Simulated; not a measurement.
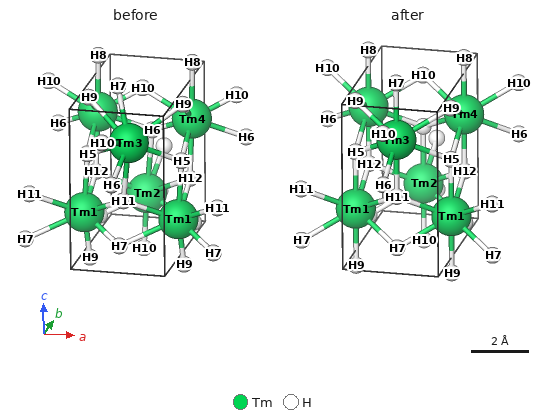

The structure of crystalline TmH2 (a generated structure, set up in P1) (coarse preliminary run) before (left) and after (right) a relaxation, at one scale.

A ball-and-stick model of the cell of the calculation, seen slightly off an axis.

These are results of an electronic-structure code, DFT PBE, scalar-relativistic, plane waves, PAW; 4f electrons in the core of a trivalent norm-conserving potential, not measurements. (plane-wave cutoff 690 eV; k-point mesh 6 × 4 × 4; occupations gaussian; smearing width 0.2 eV; no spin polarisation; cell and atoms relaxed; force threshold 0.025 eV/Å; at most 60 steps)

Summarise the run.

After 5 accepted moves (7 points after the start) the energy has fallen by 200 meV per atom. The largest force component goes from 2.9 to 0.0018 eV/Å. The pressure goes from 9.74 to 0.01 GPa. At 2 points the geometry stayed and the basis and grid were re-selected for the new cell (energy shift of 1.5 meV per atom at most each time). H10 moves most relative to the cell: 0.43 Å roughly along [2 0 1]. Largest moves by element: H 0.43 Å, Tm 0.31 Å. The volume changes by +5.4 %, with a 3.433 → 3.494 Å (+1.8 %), b 6.014 → 6.082 Å (+1.1 %), c 6.109 → 6.253 Å (+2.4 %), α 91.9° → 90.0°, β 89.8° → 90.0°, γ 89.2° → 90.0°. Among the contacts that change: Tm4–H10 1.843 → 2.244 Å, Tm2–Tm4 3.323 → 3.723 Å, Tm3–Tm4 3.125 → 3.507 Å, Tm1–H9 1.779 → 2.154 Å. Among the angles between lasting bonds that change: Tm3–H10–Tm4 127.2° → 102.8°, Tm2–H10–Tm4 99.3° → 115.7°, Tm2–H7–Tm3 100.8° → 115.7°. Within 0.06 Å the space group is P1 at the start and P6_3/mmc at the end; at a tighter tolerance small leftover displacements or strains of the cell lower it. The run took 6.3 min on 1 thread of Arm Neoverse V1, on a shared host, peak memory 0.67 GiB.
